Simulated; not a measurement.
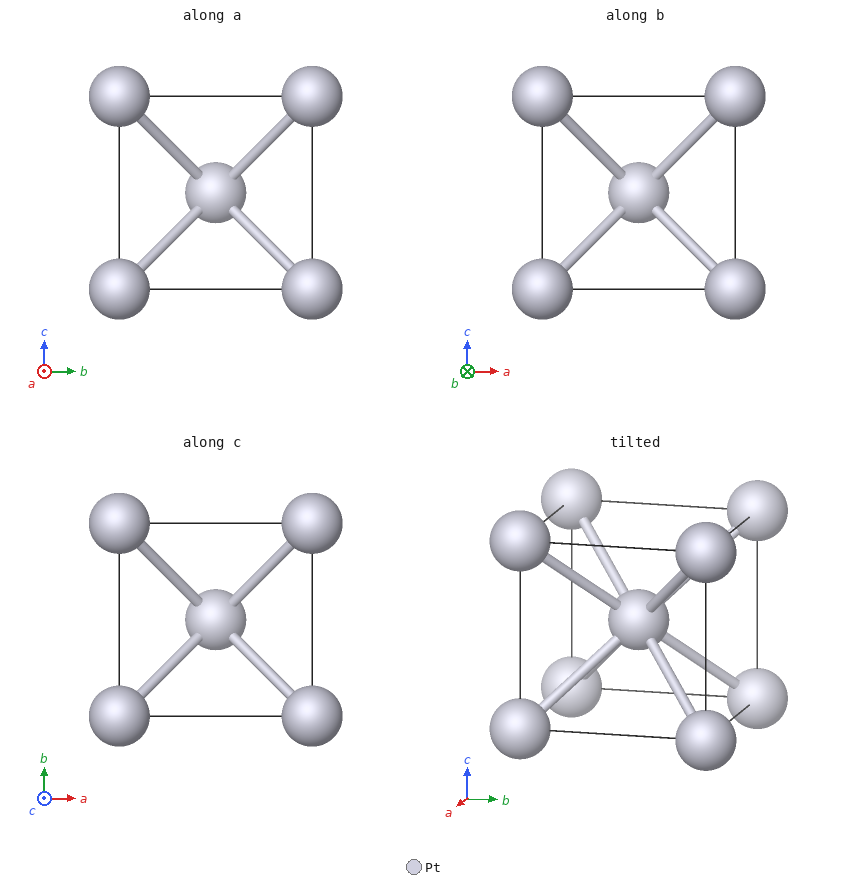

A ball-and-stick picture of a crystal structure, seen along the a axis, along the b axis, along the c axis and slightly off an axis. Atoms at the boundary of the conventional unit cell (the box) are drawn once for each face, edge or corner they touch.

Lattice parameters: a = 3.0782 Å, b = 3.0782 Å, c = 3.0782 Å, α = 90.000°, β = 90.000°, γ = 90.000°.

Question: Express the structure as a CIF with its space group and independent sites.

Answer:
```cif
data_structure
_symmetry_space_group_name_H-M 'I m -3 m'
_symmetry_Int_Tables_number 229
_cell_length_a 3.0782
_cell_length_b 3.0782
_cell_length_c 3.0782
_cell_angle_alpha 90.000
_cell_angle_beta 90.000
_cell_angle_gamma 90.000
_cell_volume 29.17
loop_
_atom_site_label
_atom_site_type_symbol
_atom_site_symmetry_multiplicity
_atom_site_Wyckoff_symbol
_atom_site_fract_x
_atom_site_fract_y
_atom_site_fract_z
_atom_site_occupancy
Pt1 Pt 2 a 0.0000 0.0000 0.0000 1
```

Origin of the cell: a structure type filled with this element by a generator (whether the element takes this form wasn't checked). Earlier steps of the study may have refined or changed the cell and positions. It went into a calculation with the program.

At this level of theory the cell isn't at rest (compressed, at 25 GPa), so its distances can differ from those at equilibrium, the more so the softer the solid.

Timing: the PBE equation of state behind this took 2.9 s (wall time) on one thread of Intel Xeon Platinum 8259CL (Skylake/Cascade Lake). Launch command: `dft run input.yaml --threads 1 --pin off --max-ram 3584MiB --backend cpu --events-out ev --progress --plain --runs-dir out`. The host was shared, and the program was a development build.
